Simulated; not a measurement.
## Electronic structure of P in real space

```xyz
4
Lattice="0.3572 0.3572 2.6233 -5.3583 5.3583 0.0000 -2.4114 -2.4114 0.6574" Properties=species:S:1:pos:R:3 pbc="T T T"
P    -3.8200    2.6142    0.1644
P    -0.9622    0.1137    1.4760
P    -3.9497    0.3326    0.4931
P    -6.4503    3.1903    1.8047
```

Space group Cmcm (the run itself found C2/c); set up as P, beta-Sn type; a generated structure, not necessarily the stable one; changed on purpose from its base cell (volume × 1.12); computed pressure about −9 GPa in this cell.

These are results of an electronic-structure code, DFT, LDA (PW92), plane waves (420 eV) with PAW, scalar-relativistic, not measurements.

Core electrons are frozen (PAW), and the valence fields are smoothed inside the atomic spheres.

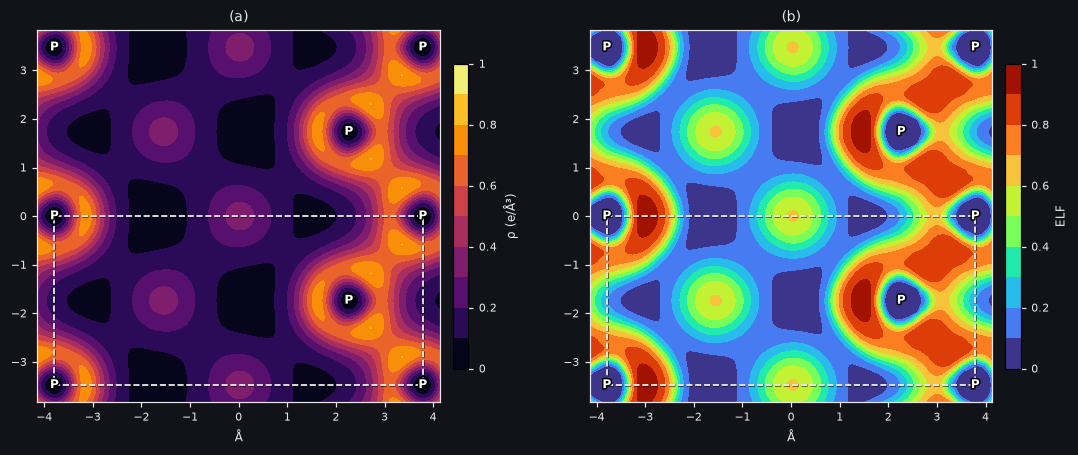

Figure 1. (a) valence electron density; (b) ELF on the (100) plane of the conventional cell.

Q: Read the bonding off the picture.

A: The plane passes through P nuclei. P–P (2.31 Å): ρ at the midpoint is about 0.65 e/Å³; the ELF peaks at about 0.85 between the atoms. Between the atoms the lowest density in this plane is 0.05 e/Å³. The ELF also peaks beside P, away from the bonds: lone-pair regions.

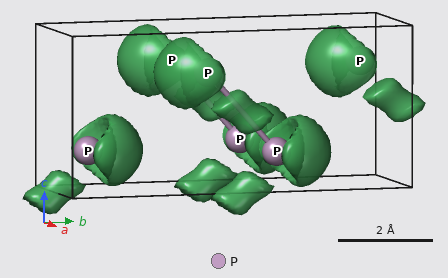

Figure 2. Isosurface of the electron localisation function at 0.8 (green), seen slightly off an axis. Only the valence region is drawn (cores and ρ < 0.01 e/Å³ removed). Sticks mark near contacts.

Q: What do the ELF domains correspond to?

A: The ELF exceeds this value in four regions between bonded P–P atoms and four regions wrapped around P (the valence shell of each), counted in one cell of 4 atoms. Regions shared between cells count once.

Q: Does the calculation make it a metal, or give it a gap?

A: It is metallic or semimetallic at this level of theory: no gap opens.

Time and hardware: the run behind this (2 atoms in its input) took 11 s of wall time on 2 threads (processor not recorded). The program was a development build.
